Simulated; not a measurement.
**Two runs on AlN**

System: AlN (2 atoms in the cell).
Method of run A: DFT, r2SCAN, plane waves, PAW, no spin polarisation.

The structure was built on a prototype by a generator. The geometry comes from this level: r2SCAN (a point of a series of strains). Text and figures count atoms from 1; the logs count them from 0 in places.

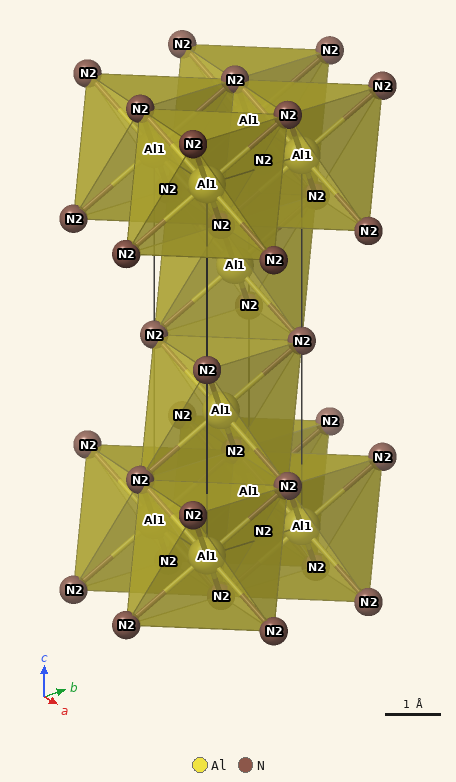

The input geometry (polyhedral view of the cell 3 times as large as that of the calculation, set on its symmetry axes, seen slightly off an axis; polyhedra are completed across the faces of the cell; atoms are numbered from 1 in the order of the input). An atom can appear more than once, as a periodic image.

### The input, run A
```yaml
crystal:
  lattice:
    - [0.0616615964, 1.9997753105, 1.9997753105]
    - [1.9997753105, 0.0616615964, 1.9997753105]
    - [1.9997753105, 1.9997753105, 0.0616615964]
  atoms:
    - { symbol: Al, position: [0.0, 0.0, 0.0] }
    - { symbol: "N", position: [0.5, 0.5, 0.5] }
kpoints:
  mp_grid: { grid: [10, 10, 10] }
  band_path:
    path:
      - [0.0, 0.0, 0.0]
      - [0.5, 0.0, 0.5]
      - [0.625, 0.25, 0.625]
      - [0.375, 0.375, 0.75]
      - [0.5, 0.5, 0.5]
      - [0.5, 0.25, 0.75]
      - [0.0, 0.5, 0.5]
    npoints: 1
hamiltonian:
  xc: r2scan
scf:
  occupations: { method: fixed }
  n_extra_bands: 4
output:
  forces: true
  stress: true
  eigenvalues: true
```

Launched with:
```bash
dft run input.yaml --threads 2 --pin off --max-ram 29491MiB --backend cpu --events-out ev --progress --plain --runs-dir out
```

Hardware: 2 threads of AMD EPYC (Zen 3), 1656 GiB of memory available, shared host.

### Output, shortened to warnings, some set-up lines, iterations and results (run A)
```
Basis set: ecut = 500 eV, 381 PW (Γ), exchange–correlation on 96×96×96 points (64 copies of the dense FFT grid, shifted against one another)
Symmetry: 12 space group operations
k-points: 116 of 1000
Initial density: superposition of atomic densities (neutral atoms: chi_scale 0, normalization atom), corrected by the library's trained network
[...]
SCF iter   1: F=—  HF=-927.863102 eV  |F-HF|=—  |Δ(HF+E_count)|=         —  Δρ=6.73e-3  dr2=5.95e-3  dr2_τ=2.05e-1  ethr=1.77e-3  ⟨swp⟩=4.3  Hψ=5623  notcnv=0  defer=188
SCF iter   2: F=—  HF=-928.009135 eV  |F-HF|=—  |Δ(HF+E_count)|=   1.46e-1  Δρ=5.58e-3  dr2=3.06e-3  dr2_τ=6.62e-5  ethr=7.44e-5  ⟨swp⟩=3.0  Hψ=2732  notcnv=0  defer=230
SCF iter   3: F=—  HF=-928.009770 eV  |F-HF|=—  |Δ(HF+E_count)|=   6.35e-4  Δρ=3.82e-3  dr2=2.28e-3  dr2_τ=1.09e-4  ethr=3.82e-5  ⟨swp⟩=2.7  Hψ=1757  notcnv=0  defer=230
SCF iter   4: F=—  HF=-928.009560 eV  |F-HF|=—  |Δ(HF+E_count)|=   2.10e-4  Δρ=6.06e-4  dr2=2.51e-5  dr2_τ=1.40e-5  ethr=2.85e-5  ⟨swp⟩=2.7  Hψ=1601  notcnv=0  defer=230
SCF iter   5: F=—  HF=-928.009560 eV  |F-HF|=—  |Δ(HF+E_count)|=   7.07e-7  Δρ=2.07e-4  dr2=3.61e-6  dr2_τ=1.43e-7  ethr=3.14e-7  ⟨swp⟩=1.0  Hψ=935  notcnv=0  defer=96
SCF iter   6: F=-928.009560 eV  HF=-928.009560 eV  |F-HF|=1.14e-9  |Δ(HF+E_count)|=   1.71e-7  Δρ=3.01e-5  dr2=5.13e-8  dr2_τ=3.70e-9  ethr=1.25e-9  ⟨swp⟩=5.1  Hψ=5591  …
SCF 1 converged in 6 iterations: F = -928.009560 eV  dr2 = 5.13e-8
NSCF: frozen V_eff on 7 k-points
SCF converged after 6 iterations
Free energy (F): -928.009560 eV
Harris-Foulkes:  -928.009560 eV  (|F-HF|=1.14e-9)
Internal energy: -928.009560 eV  (E = F + TS)
E sigma→0 (E₀):  -928.009560 eV
Fermi energy:    12.469406 eV
--- Per-component energies (eV) ---
  E_band       = 42.064692
  E_kinetic    = 168.447984
  E_local      = -162.153808  (includes V_loc(G=0)·N_el)
  E_nonlocal   = 53.814112
  E_hartree    = 61.077596
  E_xc         = -101.459089
  E_vxc        = -122.810841  (∫ρ·V_xc dr)
  E_paw        = -602.736894  (= ΣΔE_a)
  E_vpaw       = -23.882970  (= ΣTr[D̂ρ^β])
  E_aug_tail   = 0.000019  (compensation charges beyond the density's cutoff)
  E_vtau       = 6.494365  (kinetic-family band-sum trace: ∫τ·v_τ [+ j·A + Jᵃ·Aᵃ] dr)
  E_ewald      = -344.909807
  E_core_change = -0.089673  (= ΣΔE_core)
  E_smearing   = -0.000000  (= −TS)
  E_closure    = -0.000000  (closes the sum)
  Σ components = -928.009560   (vs F -928.009560, Δ=0.00e0)
--- Forces (eV/Å), atoms counted from 1 ---
  atom   1  Al    -0.00000000    -0.00000000     0.00000000
  atom   2  N      0.00000000    -0.00000000    -0.00000000
  max |Σ_I F_I| component: 6.57e-30 eV/Å
--- Stress (GPa, compression-positive) ---
       24.464493     -12.232620     -12.232620
      -12.232620      24.464493     -12.232620
      -12.232620     -12.232620      24.464493
  P = ⅓ Tr σ = 24.4645 GPa (244.645 kbar)
```

The input of run B differs as follows (lines with − go, lines with + come):
```diff
-  xc: r2scan
+  xc: pbe
-  occupations: { method: fixed }
+  occupations: { method: fermi_dirac, width: 0.02 }
```

What does this change do to the results?

The total energies belong to different methods, so their difference says nothing on which is more stable or more accurate. The gap on the mesh goes from 5.25 to 4.49 eV. The pressure goes from 24.46 to 30.93 GPa. The functional changes from r2SCAN to PBE. The number of SCF iterations is the same. The default cutoff goes from 500 to 420 eV with the change. The plane waves at Γ go from 381 to 295.

### Output, shortened to warnings, some set-up lines, iterations and results (run B)
```
Basis set: ecut = 420 eV, 295 PW (Γ), exchange–correlation on 40×40×40 points (8 copies of the dense FFT grid, shifted against one another)
Symmetry: 12 space group operations
k-points: 116 of 1000
Initial density: superposition of atomic densities (neutral atoms: chi_scale 0, normalization atom), corrected by the library's trained network
[...]
SCF iter   1: F=—  HF=-923.724812 eV  |F-HF|=—  |Δ(HF+E_count)|=         —  Δρ=2.59e-3  dr2=7.36e-4  ethr=1.77e-3  ⟨swp⟩=4.9  Hψ=6628  notcnv=0
SCF iter   2: F=—  HF=-923.724695 eV  |F-HF|=—  |Δ(HF+E_count)|=   1.17e-4  Δρ=1.14e-3  dr2=7.17e-5  ethr=9.21e-6  ⟨swp⟩=2.7  Hψ=2688  notcnv=0
SCF iter   3: F=—  HF=-923.724753 eV  |F-HF|=—  |Δ(HF+E_count)|=   5.85e-5  Δρ=4.96e-4  dr2=9.68e-6  ethr=8.96e-7  ⟨swp⟩=2.1  Hψ=1298  notcnv=0
SCF iter   4: F=—  HF=-923.724773 eV  |F-HF|=—  |Δ(HF+E_count)|=   1.99e-5  Δρ=1.29e-4  dr2=6.53e-7  ethr=1.21e-7  ⟨swp⟩=2.0  Hψ=1392  notcnv=0
SCF iter   5: F=-923.724775 eV  HF=-923.724775 eV  |F-HF|=1.93e-8  |Δ(HF+E_count)|=   1.38e-6  Δρ=1.59e-5  dr2=1.04e-8  ethr=8.17e-9  ⟨swp⟩=2.3  Hψ=1427  notcnv=0
SCF iter   6: F=-923.724775 eV  HF=-923.724775 eV  |F-HF|=6.88e-11  |Δ(HF+E_count)|=   2.03e-8  Δρ=9.69e-7  dr2=3.95e-11  ethr=1.30e-10  ⟨swp⟩=1.3  Hψ=3313  notcnv=0
SCF 1 converged in 6 iterations: F = -923.724775 eV  dr2 = 3.95e-11
NSCF: frozen V_eff on 7 k-points
SCF converged after 6 iterations
Free energy (F): -923.724775 eV
Harris-Foulkes:  -923.724775 eV  (|F-HF|=6.88e-11)
Internal energy: -923.724775 eV  (E = F + TS)
E sigma→0 (E₀):  -923.724775 eV
Fermi energy:    14.907605 eV
--- Per-component energies (eV) ---
  E_band       = 45.971559
  E_kinetic    = 167.286917
  E_local      = -161.271516  (includes V_loc(G=0)·N_el)
  E_nonlocal   = 54.993157
  E_hartree    = 60.015840
  E_xc         = -104.402569
  E_vxc        = -111.482735  (∫ρ·V_xc dr)
  E_paw        = -595.436896  (= ΣΔE_a)
  E_vpaw       = -23.586071  (= ΣTr[D̂ρ^β])
  E_aug_tail   = 0.000100  (compensation charges beyond the density's cutoff)
  E_ewald      = -344.909807
  E_smearing   = -0.000000  (= −TS)
  E_closure    = 0.000000  (closes the sum)
  Σ components = -923.724775   (vs F -923.724775, Δ=0.00e0)
--- Forces (eV/Å), atoms counted from 1 ---
  atom   1  Al     0.00000000     0.00000000     0.00000000
  atom   2  N      0.00000000     0.00000000     0.00000000
  max |Σ_I F_I| component: 2.10e-30 eV/Å
--- Stress (GPa, compression-positive) ---
       30.930189     -11.438744     -11.438744
      -11.438744      30.930189     -11.438744
      -11.438744     -11.438744      30.930189
  P = ⅓ Tr σ = 30.9302 GPa (309.302 kbar)
```

### The two runs side by side

```tsv
quantity	run A	run B
outcome	converged	converged
free energy per atom (eV)	−464.0048	−461.8624
gap on the mesh (eV)	5.25	4.49
pressure (GPa)	24.46	30.93
largest force (eV/Å)	0.000	0.000
SCF iterations	6	6
irreducible k-points	116	116
plane waves at Γ	381	295
wall time (shared host)	1.4 s	0.79 s
```

For run A: The cell is under a pressure of 24 GPa at this level, so it is not at its volume of zero pressure. For run B: The cell is under a pressure of 31 GPa at this level, so it is not at its volume of zero pressure.
